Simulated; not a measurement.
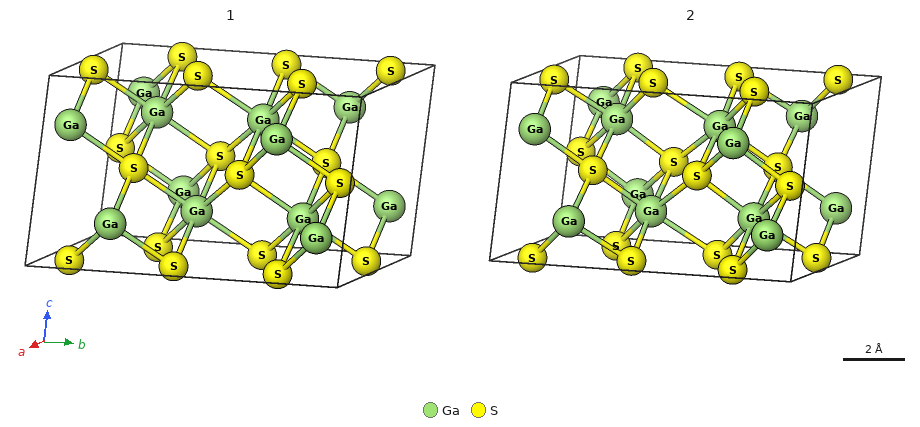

Two geometries of crystalline Ga2S3 (built on the Sc2Se3-15 type type), drawn at one scale. One is the start of a relaxation, the other its converged end. The picture is a ball-and-stick view of the conventional cell (2 times the calculation's cell), seen slightly off an axis. Lengths and directions refer to the drawn axes.

Computed with an electronic-structure code, DFT, PBEsol, plane waves, PAW. Set-up: plane-wave cutoff 420 eV; k-point mesh 4 × 4 × 4; occupations fermi dirac; smearing width 0.03 eV; no spin polarisation; cell and atoms relaxed; force threshold 0.01 eV/Å; at most 120 steps.

Which geometry has the lower energy?

Structure 2 is the relaxed one. The largest moves relative to the cell, 0.095 Å, are those of Ga atoms. Largest moves by element: Ga 0.095 Å, S 0.079 Å. Cell: a 6.523 → 6.130 Å (−6.0 %), b 11.123 → 10.726 Å (−3.6 %), c 6.417 → 5.988 Å (−6.7 %), β 109.8° → 107.9°. Volume −14.5 %. Near-neighbour distances that change, for instance: Ga–S 2.575 → 2.321 Å, Ga–S 2.646 → 2.451 Å, Ga–S 2.596 → 2.404 Å, Ga–S 2.596 → 2.429 Å. Among the angles between lasting bonds that change: S–Ga–S 86.5° → 82.0°, S–Ga–S 88.8° → 92.8°, S–Ga–S 177.0° → 173.1°. The space group stays C2/c (No. 15). After 6 accepted moves (7 points after the start) the energy has fallen by 175 meV per atom. Largest force component: 1.1 eV/Å at the start, 0.0082 eV/Å at the end. Pressure: −11.00 GPa at the start and −0.01 GPa at the end. At 1 point the geometry stayed and the basis and grid were re-selected for the new cell (energy shift of 0.5 meV per atom at most each time).

Cost: the PBEsol relaxation behind this (10 atoms in its input) needed 44 s on 4 threads of Arm Neoverse V1, with a peak memory of 0.77 GiB. The command was `dft run input.yaml --threads 4 --pin off --max-ram 4608MiB --backend cpu --events-out ev --progress --plain --runs-dir out`. The host was shared, so the time is rough. The program was a development build.
